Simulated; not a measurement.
# LaO: what the fields show

```cif
data_structure
_symmetry_space_group_name_H-M 'P 1'
_symmetry_Int_Tables_number 1
_cell_length_a 5.0883
_cell_length_b 5.0883
_cell_length_c 5.0883
_cell_angle_alpha 90.000
_cell_angle_beta 90.000
_cell_angle_gamma 90.000
_cell_volume 131.74
loop_
_atom_site_label
_atom_site_type_symbol
_atom_site_fract_x
_atom_site_fract_y
_atom_site_fract_z
_atom_site_occupancy
O1 O 0.50000 0.00000 0.00000 1
O2 O 0.00000 0.50000 0.00000 1
O3 O 0.00000 0.00000 0.50000 1
O4 O 0.50000 0.50000 0.50000 1
La1 La 0.00000 0.00000 0.00000 1
La2 La 0.50000 0.50000 0.00000 1
La3 La 0.50000 0.00000 0.50000 1
La4 La 0.00000 0.50000 0.50000 1
```

Space group Fm-3m; built by placing these elements on a known structure type; computed pressure about 5 GPa in this cell; computed without spin polarisation.

Method: DFT, PAW plane waves, r2SCAN.

In a PAW calculation such maps are meaningful between the atoms, not at the nuclei.

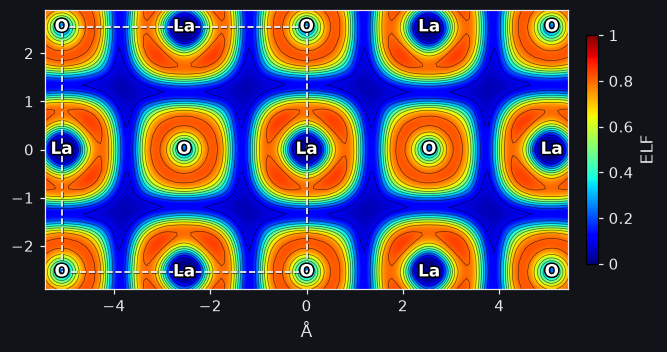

Figure 1. Electron localisation function on the (001) plane of the conventional cell.

Interpret the plot.

Answer. Atoms in the plane: O and La.
La–O (2.54 Å): the ELF is about 0.15 at the midpoint: no localised pair shows between them.
The features right at La lie inside the PAW spheres, where the map follows smoothed inner orbitals and isn't to be read closely.

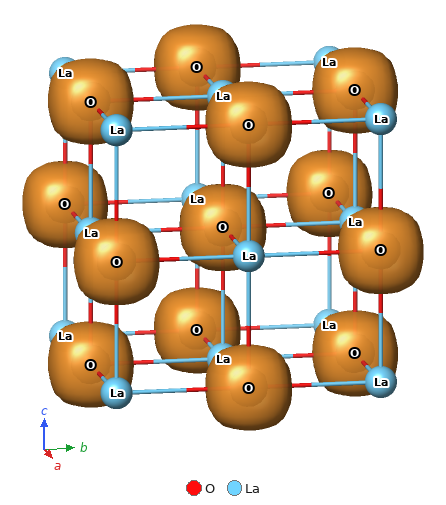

Figure 2. Isosurface of the electron localisation function at 0.7 (orange), seen slightly off an axis. Core shells are left out. Sticks mark near contacts.

What do the ELF domains correspond to?

Answer. At this value the surface marks out four regions wrapped around O (the valence shell of each), counted in one cell of 8 atoms. Any copies at cell faces, edges or corners count once.

How much charge does the calculation move between the atoms?

Answer. Electrons move from La towards O. Bader charges: O −1.48 and La +1.48 e.

Does the calculation give a band gap?

Answer. It has no gap at the Fermi level at this level of theory.

Timing: the run behind this (2 atoms in its input) needed 8.1 s on one thread (processor not recorded). The program was a development build.
